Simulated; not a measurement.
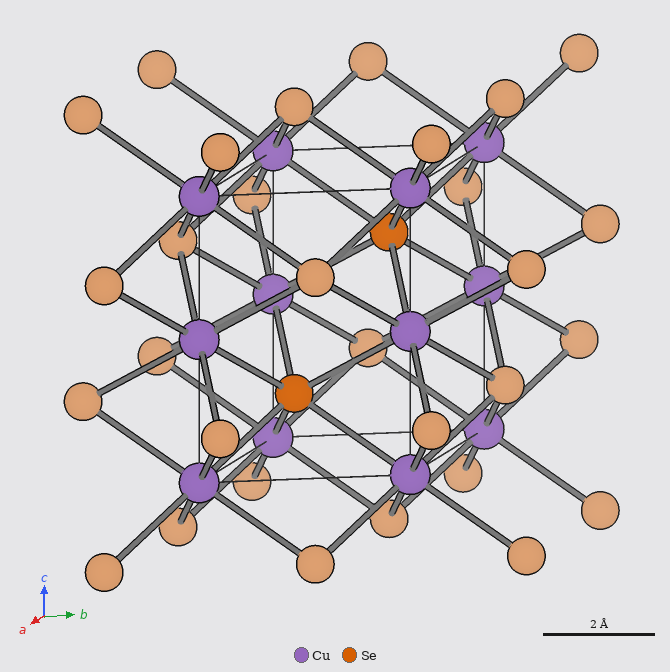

Ball-and-stick drawing of the structure, looking slightly off an axis. The lines enclose the conventional unit cell; boundary atoms appear with their images. Bonded atoms from the next cells complete the picture, in fainter colours. Cell: a = 3.87 Å, b = 3.87 Å, c = 5.31 Å, α = 90.00°, β = 90.00°, γ = 120.00°.

Starting structure: a structure type filled with these elements by a generator (whether the compound takes this form wasn't checked). Earlier steps of the study may have refined or changed the cell and positions. The program was used for an electronic-structure calculation on it.

### In words:

The formula is CuSe. Space group P6_3/mmc (No. 194), lattice primitive hexagonal. The arrangement is known as nickel arsenide (NiAs) type. Cell content 2 Cu, 2 Se; Z = 2. Cu bonds to six Se in a distorted octahedral arrangement at about 2.6 Å. The neighbours of Se are six Cu at about 2.6 Å. Not all metal-metal contacts are counted. The bonds build a three-dimensional framework.

The numbers come from an electronic-structure code, DFT PBE, scalar-relativistic, plane waves, PAW, using plane waves to 420 eV, Brillouin-zone sampling on a 12×12×10 mesh, Gaussian smearing of 0.1 eV, no spin polarisation.

### Classify it as metallic or gapped, with the value.

A metal: bands cross the Fermi level.

### Predict the Bader charges.

Cu +0.42 e; Se -0.42 e.

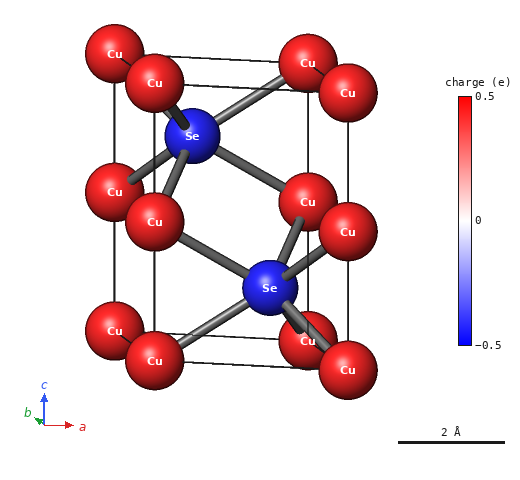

The atoms coloured by those charges. The run's cell of 4 atoms is drawn.

### Do the forces and the stress vanish for this geometry?

Yes. All forces vanish to within 0.01 eV/Å. The pressure is 0.0 GPa, close to zero.

Cost: the PBE single point behind this (4 atoms in its input) took 87 s of wall time on one thread of AMD EPYC 7R43 (Zen 3), with a peak memory of 0.69 GiB. The command was `dft run input.yaml --threads 1 --pin off --max-ram 2048MiB --backend cpu --events-out ev --progress --plain --runs-dir out`. The host was shared, so the time is rough. The program was a development build.
